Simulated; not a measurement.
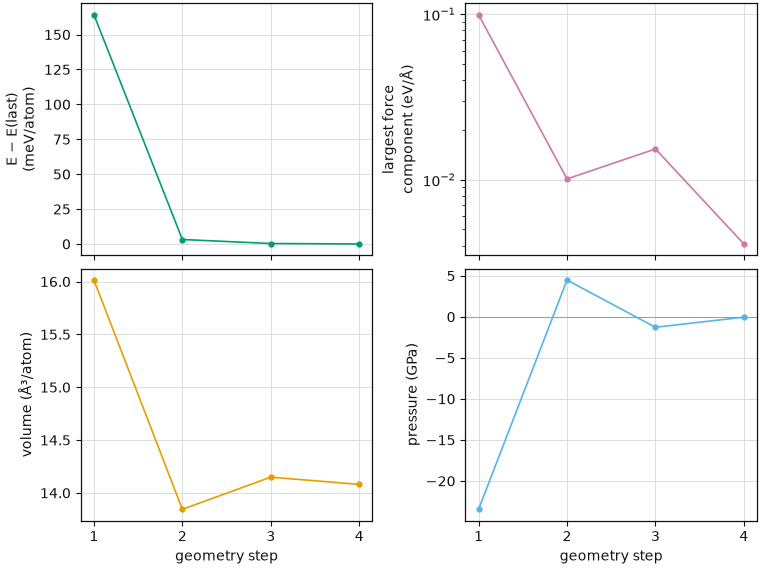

History of a geometry optimisation. Rh (R-3m, 3 atoms in the cell); the program, DFT PBE, scalar-relativistic, plane waves, PAW; cutoff 420 eV, 9×9×9 k-mesh, Gaussian smearing of 0.1 eV. Atoms and cell relax. A closing SCF on a freshly chosen basis isn't drawn.

The optimisation met its thresholds at geometry 4, counting the start as the first. The energy fell by about 160 meV/atom from the first step to the last. The largest force component goes from about 0.099 eV/Å at the start to 4 × 10⁻³ eV/Å at the end. The volume shrinks from 16.0 to 14.1 Å³ per atom (−12 %), overshooting to 13.8 at step 2, as the pressure goes from −23 GPa to about 0 GPa.

Cost: the PBE cell relaxation behind this (3 atoms in its input) took 15 s of wall time on one thread (processor not recorded). The program was a development build.
